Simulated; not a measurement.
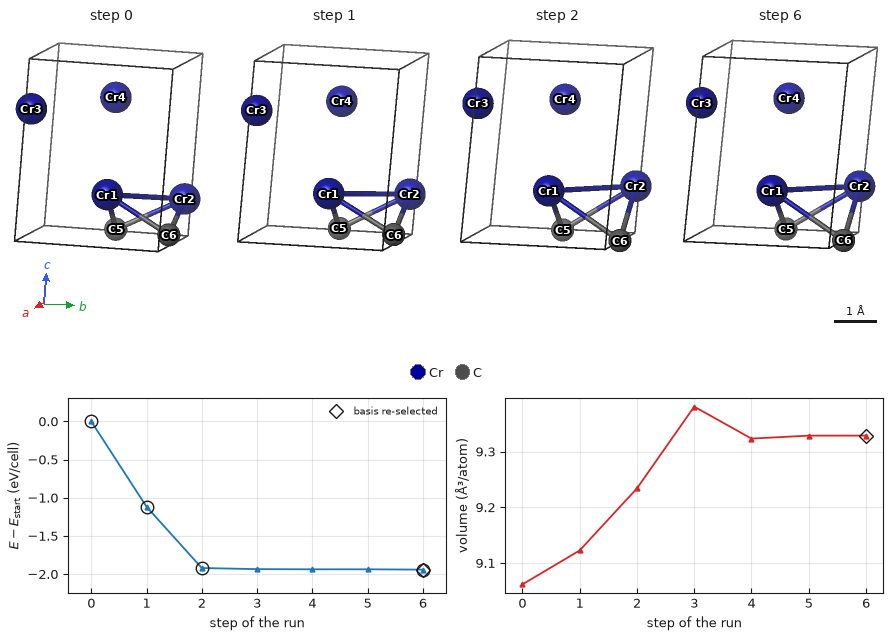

Frames of a relaxation of solid Cr₂C (a generated structure, set up in P1) (coarse preliminary run), marked on the history of the run. The picture is a ball-and-stick view of the cell of the calculation, seen slightly off an axis.

Theory: DFT PBE, scalar-relativistic, plane waves, PAW.

Input file:
```yaml
crystal:
  lattice:
    - [-2.5406259971, 2.5291389304, -0.004695591]
    - [2.5228919885, 2.5114049217, 0.0884840153]
    - [1.1910194814, -1.3358713212, -4.2608644348]
  atoms:
    - { symbol: Cr, position: [0.6068155115, 0.5381885671, 0.2521029298] }
    - { symbol: Cr, position: [0.1183167158, 0.9797648991, 0.2116965995] }
    - { symbol: Cr, position: [0.8782461025, 1.0184268748, 0.7162803247] }
    - { symbol: Cr, position: [0.3594169173, 0.4944668142, 0.7613525271] }
    - { symbol: C, position: [1.0194803626, 0.4999546565, 0.0098982913] }
    - { symbol: C, position: [0.5177243903, -0.0308018117, 0.0486693277] }
basis:
  ecutwfc: 420
kpoints:
  mp_grid: { grid: [6, 6, 6] }
hamiltonian:
  xc: pbe
scf:
  occupations: { method: gaussian, width: 0.2 }
  lower_state_search: "off"
output:
  forces: true
  stress: true
  eigenvalues: true
relax:
  adjacent_minimum: "off"
  f_tol: 0.025
  max_steps: 60
  cell: { stress_tol: 0.25 }
```

Launched with:
```bash
dft run input.yaml --threads 4 --pin off --max-ram 8192MiB --backend cpu --events-out ev --progress --plain --runs-dir out
```

Question: Describe the path.

Answer: The atom that moves furthest relative to the cell is C6 (0.24 Å along [−1 2 −3]). By element the largest moves are C 0.24 Å, Cr 0.23 Å. The volume changes by +2.9 %, with a 3.585 → 3.597 Å (+0.3 %), b 3.561 → 3.596 Å (+1.0 %), c 4.621 → 4.687 Å (+1.4 %), α 92.5° → 90.1°, β 112.7° → 112.6°, γ 90.3° → 90.0°. Near-neighbour distances that change, for instance: Cr1–C6 1.801 → 2.125 Å, Cr2–C6 1.857 → 2.125 Å, Cr2–C5 1.874 → 2.124 Å, Cr2–Cr4 2.983 → 2.739 Å. Bond angles that change, for instance: C6–Cr2–C6 137.6° → 115.6°, C6–Cr3–C6 102.5° → 115.6°, Cr3–Cr2–C6 70.3° → 57.8°. The space group (tolerance 0.01 Å) goes from P1 (No. 1) to I4/mmm (No. 139). Over 5 accepted moves (6 points after the start) the energy falls by 1.941 eV per cell of the calculation. Largest force component: 5 eV/Å at the start, 0.00099 eV/Å at the end. Pressure: 32.96 GPa at the start and 0.09 GPa at the end. At 1 point the geometry stayed and the basis and grid were re-selected for the new cell (energy shift of 4.1 meV per cell of the calculation at most each time). Energy changes below include the shifts from bases selected anew. From step 0 to 1: Cr atoms move most (0.09 Å), volume +0.7 %, energy −1.117 eV per cell of the calculation. From step 1 to 2: C6 moves most (0.20 Å), volume +1.2 %, energy −0.803 eV per cell of the calculation. From step 2 to 6: Cr atoms move most (0.02 Å), volume +1.0 %, energy −21.0 meV per cell of the calculation.

```json
{"step": "0", "E − E(0), meV/atom": "0.00", "largest force component, eV/Å": "4.9794", "pressure, GPa": "32.96", "volume, Å³/atom": "9.062", "note": ""}
{"step": "1", "E − E(0), meV/atom": "-186.12", "largest force component, eV/Å": "2.7407", "pressure, GPa": "16.93", "volume, Å³/atom": "9.123", "note": ""}
{"step": "2", "E − E(0), meV/atom": "-319.92", "largest force component, eV/Å": "0.3893", "pressure, GPa": "1.94", "volume, Å³/atom": "9.234", "note": ""}
{"step": "3", "E − E(0), meV/atom": "-322.36", "largest force component, eV/Å": "0.0091", "pressure, GPa": "-1.46", "volume, Å³/atom": "9.381", "note": ""}
{"step": "4", "E − E(0), meV/atom": "-322.74", "largest force component, eV/Å": "0.0173", "pressure, GPa": "0.23", "volume, Å³/atom": "9.323", "note": ""}
{"step": "5", "E − E(0), meV/atom": "-322.74", "largest force component, eV/Å": "0.0009", "pressure, GPa": "0.01", "volume, Å³/atom": "9.329", "note": ""}
{"step": "6", "E − E(0), meV/atom": "-323.43", "largest force component, eV/Å": "0.0010", "pressure, GPa": "0.09", "volume, Å³/atom": "9.329", "note": "same geometry, new basis"}
```

Timing: the PBE cell relaxation behind this (6 atoms in its input) needed 44 s of wall time on 4 threads of Arm Neoverse V1, with a peak memory of 0.51 GiB. The host was shared, so the time is rough. The program was a development build.
